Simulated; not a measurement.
## Wannier-function calculation of MgI2 (part 2 of 2)

Continued. System: MgI2 (R-3m, 3 atoms in the cell). Method: maximally localised Wannier functions of HSE06 bands, plane waves, PAW, no spin polarisation; cutoff 420 eV, 6×6×6 k-mesh, fixed occupations. The structure was built on a prototype by a generator. The geometry comes from this level: r2scan-rvv10. It belongs to a series of runs on one base structure; here: anion s p.

File bands.tsv, continued:
```
0.000000	-80.232715	-45.998325	-45.998325	-45.997701	-45.997701	-45.985732	-45.985732	-45.985381	-45.985381	-45.979238	-45.978915	-45.127970	-45.127458	-45.127458	-13.088980	-12.289842	-3.784010	-0.468675	-0.468675	-0.048847	-0.048847	0.000000	4.742463	5.726727	7.630768	7.630768	8.743861	8.957208
0.455809	-80.232715	-45.998297	-45.998297	-45.997733	-45.997733	-45.985585	-45.985585	-45.985535	-45.985535	-45.979125	-45.979044	-45.127970	-45.127458	-45.127458	-12.921468	-12.509834	-2.860704	-1.499136	-0.361645	-0.361645	-0.175136	-0.175136	5.704273	5.908211	7.815044	7.815044	9.133427	9.190519
1.402273	-80.232648	-45.997781	-45.997312	-45.997289	-45.997219	-45.986032	-45.985776	-45.985662	-45.985459	-45.978639	-45.978621	-45.128977	-45.128705	-45.127014	-12.110488	-12.081620	-3.550377	-2.945875	-2.560324	-2.098973	-0.908720	-0.863698	5.312030	6.645455	7.947098	8.911708	9.271339	9.453503
1.724045	-80.232648	-45.997781	-45.997312	-45.997289	-45.997219	-45.986032	-45.985776	-45.985662	-45.985459	-45.978639	-45.978621	-45.128977	-45.128705	-45.127014	-12.110488	-12.081620	-3.550377	-2.945875	-2.560324	-2.098973	-0.908720	-0.863698	5.312030	6.645455	7.947098	8.911708	9.271339	9.453503
2.288922	-80.232655	-45.998056	-45.997592	-45.997293	-45.996974	-45.986080	-45.985848	-45.985605	-45.985322	-45.978715	-45.978659	-45.129589	-45.127835	-45.127083	-12.220610	-12.117195	-3.751916	-3.115555	-1.725651	-1.304331	-1.289153	-0.720903	4.806129	6.428861	7.387165	8.144711	8.905899	9.993863
2.830404	-80.232647	-45.997771	-45.997305	-45.997265	-45.997240	-45.986006	-45.985749	-45.985707	-45.985459	-45.978644	-45.978622	-45.128920	-45.128774	-45.127011	-12.107291	-12.078702	-3.525233	-2.783441	-2.769307	-2.112721	-0.935140	-0.863619	5.325524	6.919134	7.740648	8.727157	9.454172	9.726086
3.138849	-80.232647	-45.997771	-45.997305	-45.997265	-45.997240	-45.986006	-45.985749	-45.985707	-45.985459	-45.978644	-45.978622	-45.128920	-45.128774	-45.127011	-12.107291	-12.078702	-3.525233	-2.783441	-2.769307	-2.112721	-0.935140	-0.863619	5.325524	6.919134	7.740648	8.727157	9.454172	9.726086
3.612081	-80.232654	-45.998036	-45.997610	-45.997294	-45.996950	-45.986318	-45.985752	-45.985700	-45.985072	-45.978740	-45.978596	-45.129588	-45.127834	-45.127084	-12.282107	-12.044704	-4.025262	-3.395573	-1.469822	-1.406617	-0.470672	-0.443438	4.200919	6.008307	6.043577	8.073891	8.079216	10.592402
5.123423	-80.232654	-45.998036	-45.997610	-45.997294	-45.996950	-45.986318	-45.985752	-45.985700	-45.985072	-45.978740	-45.978596	-45.129588	-45.127834	-45.127084	-12.282107	-12.044704	-4.025262	-3.395573	-1.469822	-1.406617	-0.470672	-0.443438	4.200919	6.008307	6.043577	8.073891	8.079216	10.592402
```

File rho_z.tsv:
```
# z_ang	rho[e/angstrom^3]
# format = dft-planar-average/11
# lattice	2.078677965	1.200125283	6.892345940
# lattice	-2.078677965	1.200125283	6.892345940
# lattice	0.000000000	-2.400250566	6.892345940
# sites	3
# site	12	0.000000000	0.000000000	0.000000000
# site	53	0.000000000	0.000000000	5.224844781
# site	53	0.000000000	0.000000000	15.452193038
0.000000	6.163399e-1
0.243278	5.746035e-1
0.486555	4.811564e-1
0.729833	4.063903e-1
0.973111	4.013631e-1
1.216388	4.598674e-1
1.459666	5.367386e-1
1.702944	5.879344e-1
1.946222	5.897989e-1
2.189499	5.391370e-1
2.432777	4.484780e-1
2.676055	3.428317e-1
2.919332	2.532487e-1
3.162610	1.999729e-1
3.405888	1.798076e-1
3.649165	1.760481e-1
3.892443	1.798076e-1
4.135721	1.999729e-1
4.378999	2.532487e-1
4.622276	3.428317e-1
4.865554	4.484780e-1
5.108832	5.391370e-1
5.352109	5.897989e-1
5.595387	5.879344e-1
5.838665	5.367386e-1
6.081942	4.598674e-1
6.325220	4.013631e-1
6.568498	4.063903e-1
6.811776	4.811564e-1
7.055053	5.746035e-1
```

File wannier.spreads.toml:
```
omega_i_ang2 = 11.117053861233899
omega_d_ang2 = 0.0012007672638139637
omega_od_ang2 = 2.0415510699575323
omega_total_ang2 = 13.159805698455244
least_projectability = 0.923815654270603
b_vectors_match_mmn = true
n_iter = 33
converged = true
rejected_fitted_steps = 3

[[wannier]]
r = [0.000000040112987073200795, 0.000000002248325117261016, 4.717092907355745]
spread = 1.6243457138120831

[[wannier]]
r = [0.00000005790132535477455, 0.0000000030175859901913743, 15.959944894557488]
spread = 1.6243457651032998

[[wannier]]
r = [0.5314461995156864, -0.30683052548595363, 15.130837485518896]
spread = 1.6518522224968706

[[wannier]]
r = [-0.5314461500480908, 0.30683058879583475, 5.546200210553761]
spread = 1.6518523542658166

[[wannier]]
r = [-0.000000008648880289474127, -0.613661151050274, 5.546200241540786]
spread = 1.651852354802923

[[wannier]]
r = [-0.00000015414274945684507, 0.6136611435537024, 15.130837598573097]
spread = 1.6518523921249653

[[wannier]]
r = [0.5314461198615017, 0.30683056060579433, 5.546200251234103]
spread = 1.6518524236285366

[[wannier]]
r = [-0.5314461085240382, -0.3068306204878267, 15.130837684878966]
spread = 1.651852472218593

[[curvature_check]]
after_line_search = 17
omega_tilde_before_ang2 = 2.657115650297459
krylov_steps = 42
lowest_ritz_value_ang2 = -1.3406586551893784
residual_ang2 = 2.9591510777909953e-17
settled = true
first_negative_step = 3
curvature_along_ang2 = -1.3403316833880254
angle_rad = 0.6402231574222629
omega_tilde_after_ang2 = 2.4047655896457463
outcome = "escaped"

[[curvature_check]]
after_line_search = 33
omega_tilde_before_ang2 = 2.0427518372213465
krylov_steps = 45
lowest_ritz_value_ang2 = 0.611361888340972
residual_ang2 = 6.742530306231377e-9
settled = true
outcome = "no-negative-curvature"
```

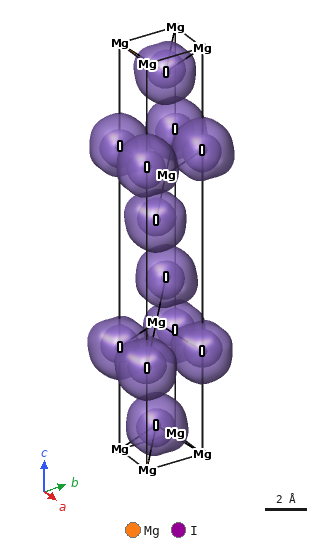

Fig. 1: Isosurface of the electron localisation function at 0.65 (purple), seen slightly off an axis. Core shells and regions of very low density are left out. Sticks mark near contacts. The outline is the cell set on symmetry axes. The fields are those of the smooth PAW valence density.

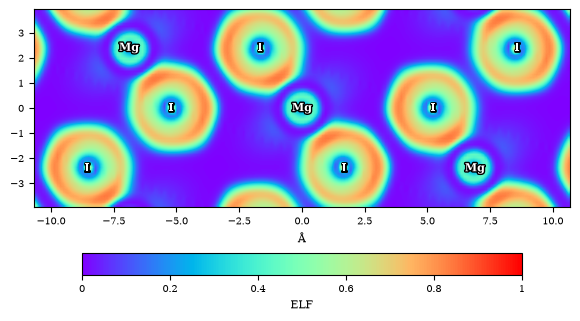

Fig. 2: ELF on the (110) plane of the conventional cell. Mg–I (2.92 Å): the ELF is about 0.85 at the midpoint, which marks a largely ionic contact.

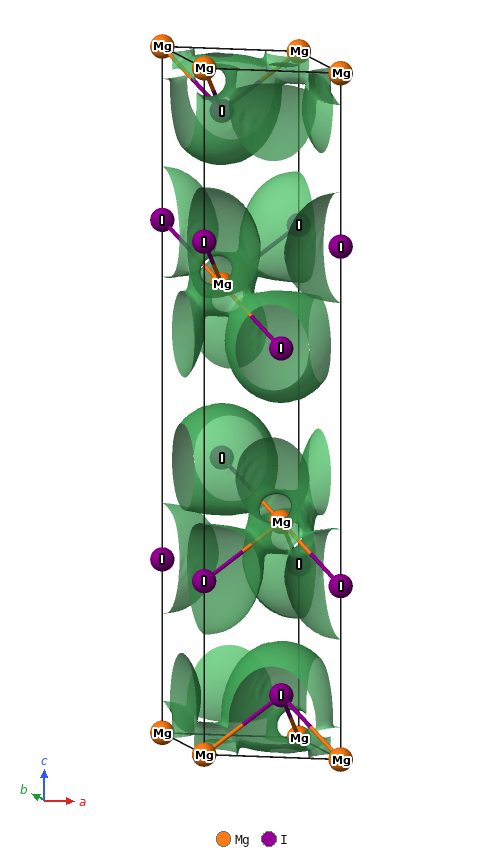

Fig. 3: Isosurface of the valence electron density at 0.1 e/Å³ (green), seen slightly off an axis. Sticks mark near contacts. The outline is the cell set on symmetry axes. At this value the density is joined into sheets; it holds about 95 % of the electrons treated as valence (semicore included). On the grid the lowest density along these lines, outside the cores, is 0.14 e/Å³ (Mg–I, 2.92 Å).

This output came from the following input.

Input:
```yaml
crystal:
  lattice:
    - [2.0786779653, 1.2001252828, 6.8923459395]
    - [-2.0786779653, 1.2001252828, 6.8923459395]
    - [0.0, -2.4002505656, 6.8923459395]
  atoms:
    - { symbol: Mg, position: [0.0, 0.0, 0.0] }
    - { symbol: I, position: [0.2526882635, 0.2526882635, 0.2526882635] }
    - { symbol: I, position: [0.7473117365, 0.7473117365, 0.7473117365] }
kpoints:
  mp_grid: { grid: [6, 6, 6] }
  band_path:
    path:
      - [0.0, 0.0, 0.0]
      - [0.5, 0.5, 0.5]
      - [0.8131204729, 0.1868795271, 0.5]
      - [0.5, -0.1868795271, 0.1868795271]
      - [0.5, 0.0, 0.0]
      - [0.3434397635, -0.3434397635, 0.0]
      - [0.6565602365, 0.0, 0.3434397635]
      - [0.5, 0.0, 0.5]
      - [0.0, 0.5, 0.5]
    npoints: 1
hamiltonian:
  xc: hse06
scf:
  occupations: { method: fixed }
  n_extra_bands: 6
output:
  forces: false
  stress: false
  eigenvalues: true
  wannier:
    kmesh: [6, 6, 6]
    projections: [{ species: I, l: s, shell: 5 }, { species: I, l: p, shell: 5 }]
    minimise: true
    write_hr: true
    conv_tol: 1.0e-08
    max_iter: 3000
  write_density: true
  write_potential: true
  elf: true
  volumetric_format: npy
```

File wannier.win:
```
! dft wannier90 interface
! projections by site (counted from 0) and shell: 1 5S, 2 5S, 1 5P, 2 5P
! states of the run's bands (counted from 1): 15-22
! their least projectability: 0.9238
num_bands = 8
num_wann  = 8
num_iter  = 2000
conv_tol = 1e-8
conv_window = 5
guiding_centres = true
write_hr = true

begin unit_cell_cart
Ang
        2.078677965278783       1.2001252828122497             6.8923459395
       -2.078677965278783       1.2001252828122497             6.8923459395
                      0.0      -2.4002505656244986             6.8923459395
end unit_cell_cart

begin atoms_frac
Mg                       0.0                      0.0                      0.0
I               0.2526882635             0.2526882635             0.2526882635
I               0.7473117365             0.7473117365             0.7473117365
end atoms_frac

mp_grid = 6 6 6
```

Launched with:
```bash
dft run input.yaml --threads 4 --pin off --max-ram 3686MiB --backend cpu --events-out ev --progress --plain --runs-dir out
```

Summary:

| quantity | value |
| --- | --- |
| outcome | converged |
| space group (tolerance 0.01 Å) | R-3m (166) |
| electrons treated | 44 |
| free energy | −16962.6958 eV |
| total spread of the Wannier functions | 13.160 Å² |
| Fermi energy | 4.167 eV |
| gap on the k-point mesh | 4.20 eV |
| hardware | 4 threads of Arm Neoverse V2, 24 GiB of memory available, shared host |
| wall time | 7 min (CPU time 26 min) |
| peak memory | 2.9 GiB |
